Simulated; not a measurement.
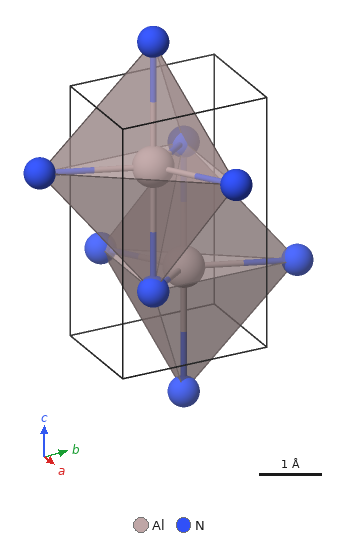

Figure 1. The structure as given in the input (polyhedral view of the cell of the calculation, seen slightly off an axis; polyhedra are completed across the faces of the cell).

**AlN: band-structure calculation**

AlN (P6₃/mmc, 4 atoms in the cell), computed with DFT, r2SCAN, plane waves, PAW, no spin polarisation.

The structure was built on a prototype by a generator. The geometry comes from this level: r2SCAN.

## The program's output
```
scf.n_extra_bands = 5 over 8 filled bands (N_el = 16.0): the run solves 13 bands
Engine: dft, aarch64-unknown-linux-gnu
Pseudopotentials: kind: paw
Pseudopotential: Al, paw, valence charge 3, recommended cutoff 500 eV (meta_gga), Al.paw
Pseudopotential: N, paw, valence charge 5, recommended cutoff 500 eV (meta_gga), N.paw
Functional definition: r2SCAN
  parameter k0 = 0.174
  parameter k1 = 0.065
  parameter a1 = 4.9479
  exchange = r2scan_x(k0 = k0, k1 = k1, a1 = a1)
  correlation = r2scan_c
Crystal: 4 atoms, lattice volume = 38.835 Å³
Basis set: ecut = 500 eV, 987 PW (Γ), exchange–correlation on 100×100×128 points (64 copies of the dense FFT grid, shifted against one another)
Bands: 13, of which v1, the nominal top of the filled ones, is band 8 counted from 1 (7 counted from 0)
Symmetry: 24 space group operations
Space group: P63/mmc (ITA 194), of the structure as read, at distance tolerance 3.4e-5 Å
k-points: 76 of 864
Non-local potential: Al, projectors of the file, l = 0: 2, l = 1: 2, l = 2: 1
Non-local potential: N, projectors of the file, l = 0: 2, l = 1: 2, l = 2: 1
PAW form: soft (Blöchl's): semilocal exchange-correlation on the pseudo side does not see the compensation charge
PAW frozen core: Al, regenerated for the run's functional (the file was generated under x = pbe(κ = 0.804, μ = 0.2195149727645171), c = pbe(β = 0.06672455060314922))
PAW frozen core: N, regenerated for the run's functional (the file was generated under x = pbe(κ = 0.804, μ = 0.2195149727645171), c = pbe(β = 0.06672455060314922))
PAW one-centre angular grid: Al, 302 points (default); XC on 160 Gauss nodes
PAW one-centre angular grid: N, 302 points (default); XC on 160 Gauss nodes
Initial density: superposition of atomic densities (neutral atoms: chi_scale 0, normalization atom), corrected by the library's trained network
Initial wavefunctions: pseudopotential atomic-orbital guess
Functional: x = r2scan, c = r2scan; τ floored in thin density (d = 2e-4 eV/Å³)
SCF iter   1: F=—  HF=-1856.349226 eV  |F-HF|=—  |Δ(HF+E_count)|=         —  Δρ=8.12e-3  dr2=2.74e-2  dr2_τ=3.34e-1  ethr=1.77e-3  ⟨swp⟩=5.3  Hψ=5378  notcnv=0  defer=220
preconditioner: auto → none  [insulator: Δε(μ)=3.953 eV  Ē_g=15.471 eV  n_scr=8 (ndim 8)  ℏωp=23.8 eV  f_vac=0.000  ε∞_Penn≈3.4]
SCF iter   2: F=—  HF=-1856.521246 eV  |F-HF|=—  |Δ(HF+E_count)|=   1.72e-1  Δρ=5.03e-3  dr2=4.23e-3  dr2_τ=5.13e-4  ethr=1.71e-4  ⟨swp⟩=3.0  Hψ=2496  notcnv=0  defer=226
SCF iter   3: F=—  HF=-1856.521803 eV  |F-HF|=—  |Δ(HF+E_count)|=   5.57e-4  Δρ=1.36e-3  dr2=3.64e-4  dr2_τ=6.39e-5  ethr=2.64e-5  ⟨swp⟩=3.0  Hψ=1588  notcnv=0  defer=228
SCF iter   4: F=—  HF=-1856.521808 eV  |F-HF|=—  |Δ(HF+E_count)|=   4.93e-6  Δρ=1.65e-4  dr2=1.03e-5  dr2_τ=7.91e-7  ethr=2.27e-6  ⟨swp⟩=3.0  Hψ=1672  notcnv=0  defer=228
SCF iter   5: F=—  HF=-1856.521808 eV  |F-HF|=—  |Δ(HF+E_count)|=   2.49e-7  Δρ=6.80e-5  dr2=1.93e-6  dr2_τ=1.12e-7  ethr=6.44e-8  ⟨swp⟩=2.0  Hψ=1470  notcnv=0  defer=95
SCF iter   6: F=—  HF=-1856.521808 eV  |F-HF|=—  |Δ(HF+E_count)|=   2.67e-7  Δρ=2.83e-5  dr2=3.34e-7  dr2_τ=5.89e-9  ethr=1.20e-8  ⟨swp⟩=2.1  Hψ=1521  notcnv=0  defer=92
SCF iter   7: F=-1856.521808 eV  HF=-1856.521808 eV  |F-HF|=5.18e-9  |Δ(HF+E_count)|=   1.94e-8  Δρ=5.35e-6  dr2=1.20e-8  dr2_τ=1.99e-10  ethr=6.25e-10  ⟨swp⟩=12.6  Hψ=8128  notcnv=0
SCF 1 converged in 7 iterations: F = -1856.521808 eV  dr2 = 1.20e-8
  greatest PAW one-centre occupation: 0.795 electrons in one spin orbital (limit 2), on the N atom at site 3 (counted from 0), in its partial waves of l = 0
```

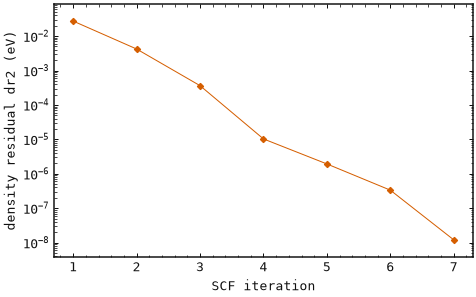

Figure 2. Convergence of the self-consistent field: density residual dr2 against the SCF iteration. The residual falls at every step.

```
NSCF: frozen V_eff on 6 k-points
SCF converged after 7 iterations
Free energy (F): -1856.521808 eV
Harris-Foulkes:  -1856.521808 eV  (|F-HF|=5.18e-9)
Internal energy: -1856.521808 eV  (E = F + TS)
E sigma→0 (E₀):  -1856.521808 eV
Fermi energy:    9.086902 eV
--- Per-component energies (eV) ---
  E_band       = 36.091440
  E_kinetic    = 324.838045
  E_local      = -431.487257  (includes V_loc(G=0)·N_el)
  E_nonlocal   = 107.355494
  E_hartree    = 154.782073
  E_xc         = -198.981260
  E_vxc        = -240.363105  (∫ρ·V_xc dr)
  E_paw        = -1204.616484  (= ΣΔE_a)
  E_vpaw       = -46.770006  (= ΣTr[D̂ρ^β])
  E_aug_tail   = 0.000040  (compensation charges beyond the density's cutoff)
  E_vtau       = 12.956494  (kinetic-family band-sum trace: ∫τ·v_τ [+ j·A + Jᵃ·Aᵃ] dr)
  E_ewald      = -608.233113
  E_core_change = -0.179345  (= ΣΔE_core)
  E_smearing   = -0.000000  (= −TS)
  E_closure    = 0.000000  (closes the sum)
  Σ components = -1856.521808   (vs F -1856.521808, Δ=0.00e0)
--- Forces (eV/Å), atoms counted from 1 ---
  atom   1  Al     0.00000000    -0.00000000     0.00000000
  atom   2  Al    -0.00000000     0.00000000    -0.00000000
  atom   3  N      0.00000000    -0.00000000     0.00000000
  atom   4  N     -0.00000000     0.00000000    -0.00000000
  max |Σ_I F_I| component: 2.78e-17 eV/Å
--- Stress (GPa, compression-positive) ---
        0.006699      -0.000000       0.000000
       -0.000000       0.006699      -0.000000
        0.000000      -0.000000      -0.000356
  P = ⅓ Tr σ = 0.0043 GPa (0.043 kbar)
--- Band table (eV; the first three rows and the last of 76) ---
  k-point 0: bands = ["-8.7295", "-4.9732", "1.9185", "5.6155", "5.6155", "7.3803", "7.3803", "9.0869", "13.1168", "14.4828", "18.2556", "18.2556", "21.4678"]
  k-point 1: bands = ["-8.5525", "-5.3717", "2.4249", "5.7225", "5.7225", "7.2530", "7.2530", "8.3658", "13.6949", "14.7821", "18.0294", "18.0294", "20.6787"]
  k-point 2: bands = ["-8.0372", "-6.2692", "3.6589", "6.0234", "6.0234", "6.8737", "6.9091", "6.9091", "14.7640", "15.4316", "17.9302", "17.9302", "19.3762"]
  k-point 75: bands = ["-5.9409", "-5.9409", "2.0130", "2.0130", "3.7606", "3.7606", "8.2264", "8.2264", "16.7224", "16.7224", "18.1743", "18.1743", "21.9537"]
```

## File bands.tsv
```
# k_distance	band_0	band_1	band_2	band_3	band_4	band_5	band_6	band_7	band_8	band_9	band_10	band_11	band_12
# fermi_ev = 9.086902
# lock_threshold_ev = 1e-6
# [0, 0, 0] at k_distance = 0.000000
# [0.5, 0, 0] at k_distance = 1.101828
# [0.3333333333, 0.3333333333, 0] at k_distance = 1.737968
# [0, 0, 0.5] at k_distance = 3.219650
# [0.5, 0, 0.5] at k_distance = 4.321478
# [0.3333333333, 0.3333333333, 0.5] at k_distance = 4.957618
# levels_relative_to = fermi_ev
# free_energy_ev = -1856.521808
# largest_residual_norms_ev = 2.576e-4 4.995e-4 6.834e-4 5.576e-4 5.840e-4 4.074e-4 6.264e-4 1.055e-3 6.178e-4 1.430e-3 1.187e-3 1.237e-3 1.411e-3
0.000000	-17.816435	-14.060058	-7.168363	-3.471385	-3.471385	-1.706582	-1.706582	0.000000	4.029864	5.395927	9.168673	9.168673	12.380851
1.101828	-15.935438	-14.740873	-6.659957	-4.956608	-4.719789	-4.373738	-3.009666	-1.488005	4.634917	7.974085	8.132869	9.936731	10.554107
1.737968	-15.235398	-15.235398	-6.975183	-4.594469	-4.594469	-3.939477	-3.939477	-2.586122	5.827730	6.838088	10.009851	10.009851	12.206960
3.219650	-16.324380	-16.324380	-3.865431	-3.865431	-2.631902	-2.631902	-2.631902	-2.631902	6.475891	6.475891	9.295082	9.295082	9.295082
4.321478	-15.185542	-15.185542	-7.493062	-7.493062	-3.400072	-3.400072	-1.814489	-1.814489	5.823853	5.823853	10.439173	10.439173	12.834149
4.957618	-15.027754	-15.027754	-7.073947	-7.073947	-5.326320	-5.326320	-0.860517	-0.860517	7.635522	7.635522	9.087365	9.087365	12.866817
```

## File rho_z.tsv
```
# z_ang	rho[e/angstrom^3]
# format = dft-planar-average/11
# lattice	3.292346953	0.000000000	0.000000000
# lattice	-1.646173477	2.851256100	0.000000000
# lattice	0.000000000	0.000000000	4.136958560
# sites	4
# site	13	-0.000000000	1.900837400	1.034239640
# site	13	1.646173477	0.950418700	3.102718920
# site	7	1.646173477	0.950418700	1.034239640
# site	7	-0.000000000	1.900837400	3.102718920
0.000000	2.092274e-1
0.129280	2.191550e-1
0.258560	2.502440e-1
0.387840	3.050249e-1
0.517120	3.854001e-1
0.646400	4.843035e-1
0.775680	5.777653e-1
0.904960	6.395157e-1
1.034240	6.599521e-1
1.163520	6.395157e-1
1.292800	5.777653e-1
1.422080	4.843035e-1
1.551359	3.854001e-1
1.680639	3.050249e-1
1.809919	2.502440e-1
1.939199	2.191550e-1
2.068479	2.092274e-1
2.197759	2.191550e-1
2.327039	2.502440e-1
2.456319	3.050249e-1
2.585599	3.854001e-1
2.714879	4.843035e-1
2.844159	5.777653e-1
2.973439	6.395157e-1
3.102719	6.599521e-1
3.231999	6.395157e-1
3.361279	5.777653e-1
3.490559	4.843035e-1
3.619839	3.854001e-1
3.749119	3.050249e-1
3.878399	2.502440e-1
4.007679	2.191550e-1
```

## File v_z.tsv
```
# z_ang	v_es[eV]	v_tot[eV]
# format = dft-planar-average/11
# xc	r2scan
# density_cutoff_ev	2000
# datasets	Al=:simpson_from_first_knot:soft:shift=0	N=:simpson_from_first_knot:soft:shift=0
# lattice	3.292346953	0.000000000	0.000000000
# lattice	-1.646173477	2.851256100	0.000000000
# lattice	0.000000000	0.000000000	4.136958560
# sites	4
# site	13	-0.000000000	1.900837400	1.034239640
# site	13	1.646173477	0.950418700	3.102718920
# site	7	1.646173477	0.950418700	1.034239640
# site	7	-0.000000000	1.900837400	3.102718920
0.000000	8.906474e0	-5.831918e-1
0.129280	8.533460e0	-9.280635e-1
0.258560	7.512783e0	-2.279145e0
0.387840	5.849522e0	-4.704000e0
0.517120	3.728471e0	-7.754988e0
0.646400	1.578175e0	-1.085376e1
0.775680	-2.617975e-1	-1.339929e1
0.904960	-1.507052e0	-1.503194e1
1.034240	-1.948498e0	-1.557682e1
1.163520	-1.507052e0	-1.503194e1
1.292800	-2.617975e-1	-1.339929e1
1.422080	1.578175e0	-1.085376e1
1.551359	3.728471e0	-7.754988e0
1.680639	5.849522e0	-4.704000e0
1.809919	7.512783e0	-2.279145e0
1.939199	8.533460e0	-9.280635e-1
2.068479	8.906474e0	-5.831918e-1
2.197759	8.533460e0	-9.280635e-1
2.327039	7.512783e0	-2.279145e0
2.456319	5.849522e0	-4.704000e0
2.585599	3.728471e0	-7.754988e0
2.714879	1.578175e0	-1.085376e1
2.844159	-2.617975e-1	-1.339929e1
2.973439	-1.507052e0	-1.503194e1
3.102719	-1.948498e0	-1.557682e1
3.231999	-1.507052e0	-1.503194e1
3.361279	-2.617975e-1	-1.339929e1
3.490559	1.578175e0	-1.085376e1
3.619839	3.728471e0	-7.754988e0
3.749119	5.849522e0	-4.704000e0
3.878399	7.512783e0	-2.279145e0
4.007679	8.533460e0	-9.280635e-1
```

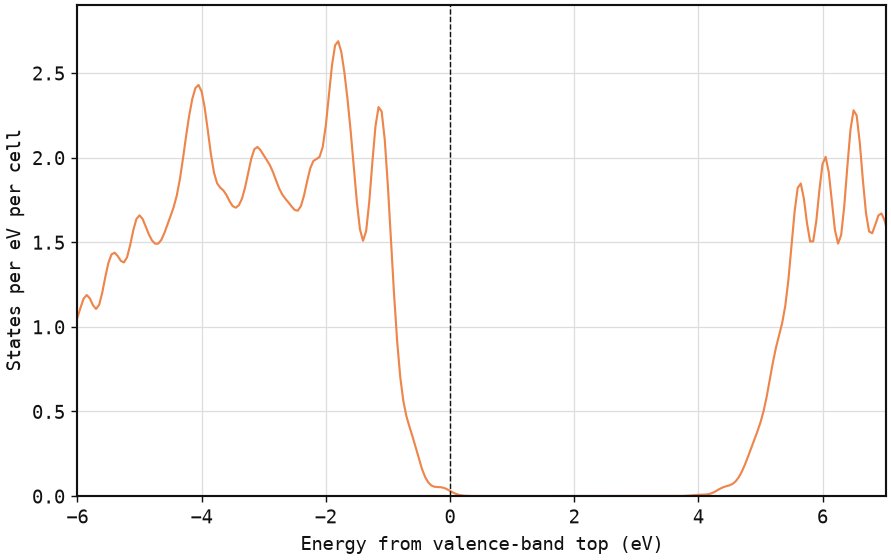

Figure 3. Density of states (the curve is built from the levels of the k mesh with Gaussians 0.3 eV wide, which also blur the band edges), with energies from the valence-band top. There is a gap of 4.03 eV on the k-point mesh. Small ripples come from the finite k-point mesh.

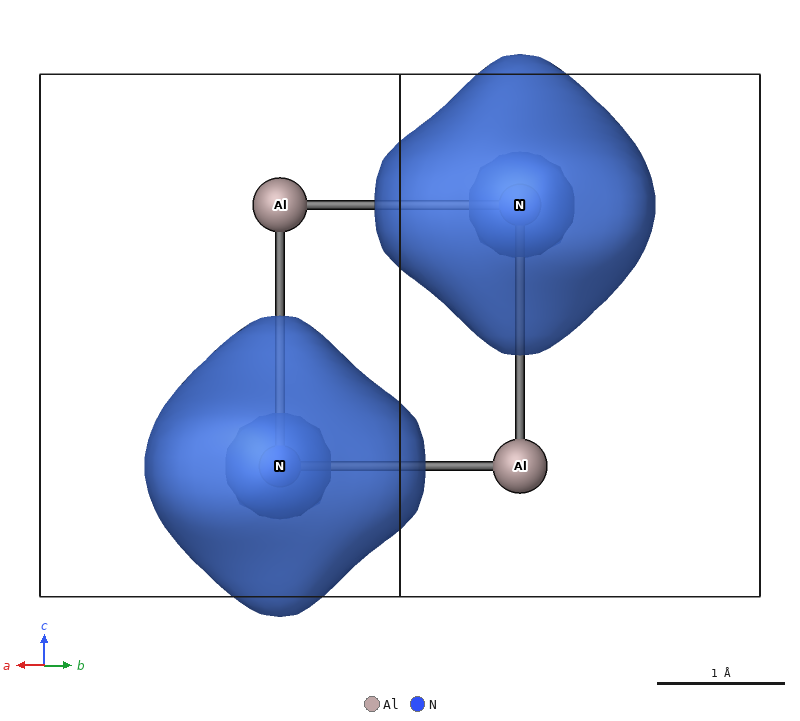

Figure 4. Isosurface of the ELF at 0.65 (blue), seen along [110]. Only the valence region is drawn (cores and ρ < 0.01 e/Å³ removed). Sticks mark near contacts. The outline is the cell set on symmetry axes. Along the contacts the grid gives the following. Al–N (1.90 Å): the ELF is about 0.85 at the midpoint. Al–N (2.07 Å): the ELF is about 0.75 at the midpoint. In a PAW calculation such maps are meaningful between the atoms, not at the nuclei.

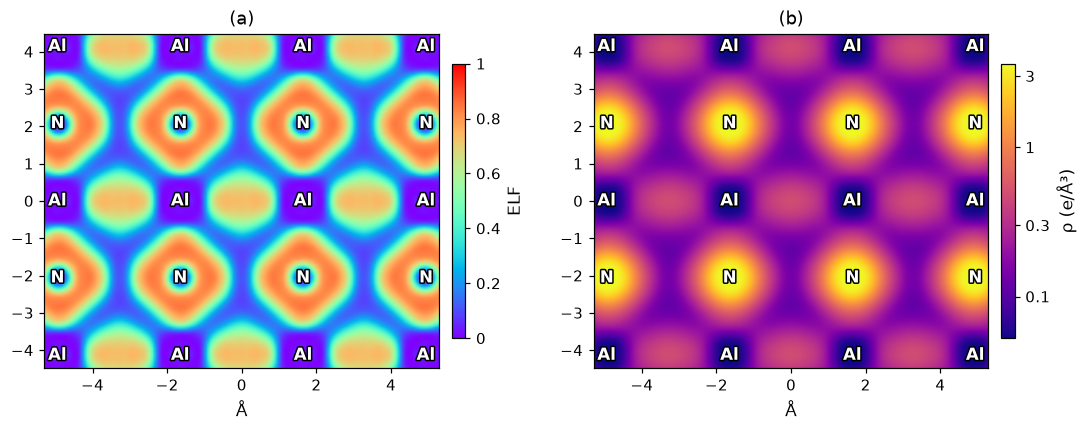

Figure 5. (a) ELF; (b) valence charge density (pseudo) on the (100) plane of the conventional cell. The plane passes through Al and N nuclei. Al–N (2.07 Å): ρ at the midpoint is about 0.48 e/Å³; the ELF is about 0.75 at the midpoint. Away from the nuclei the density in this plane falls to 0.11 e/Å³ at its lowest.

The run was set up as follows.

## Input
```yaml
crystal:
  lattice:
    - [3.2923469533, 0.0, 0.0]
    - [-1.6461734767, 2.8512560996, 0.0]
    - [0.0, 0.0, 4.1369585597]
  atoms:
    - { symbol: Al, position: [0.3333333333, 0.6666666667, 0.25] }
    - { symbol: Al, position: [0.6666666667, 0.3333333333, 0.75] }
    - { symbol: "N", position: [0.6666666667, 0.3333333333, 0.25] }
    - { symbol: "N", position: [0.3333333333, 0.6666666667, 0.75] }
kpoints:
  mp_grid: { grid: [12, 12, 6] }
  band_path:
    path:
      - [0.0, 0.0, 0.0]
      - [0.5, 0.0, 0.0]
      - [0.3333333333, 0.3333333333, 0.0]
      - [0.0, 0.0, 0.5]
      - [0.5, 0.0, 0.5]
      - [0.3333333333, 0.3333333333, 0.5]
    npoints: 1
hamiltonian:
  xc: r2scan
scf:
  occupations: { method: fixed }
  n_extra_bands: 5
output:
  forces: true
  stress: true
  eigenvalues: true
  write_density: true
  write_potential: true
  elf: true
  volumetric_format: npy
```

Command:
```bash
dft run input.yaml --threads 2 --pin off --max-ram 2211MiB --backend cpu --events-out ev --progress --plain --runs-dir out
```

## Summary

| quantity | value |
| --- | --- |
| outcome | converged |
| space group (tolerance 0.01 Å) | P6₃/mmc (194) |
| electrons treated | 16 |
| free energy | −1856.5218 eV |
| Fermi energy | 9.087 eV |
| gap on the k-point mesh | 4.03 eV |
| pressure | 0.00 GPa |
| largest force (length of the vector) | under 0.001 eV/Å |
| hardware | 2 threads of Arm Neoverse N1, 90 GiB of memory available, shared host |
| wall time | 7.1 s (CPU time 13 s) |
| peak memory | 0.4 GiB |
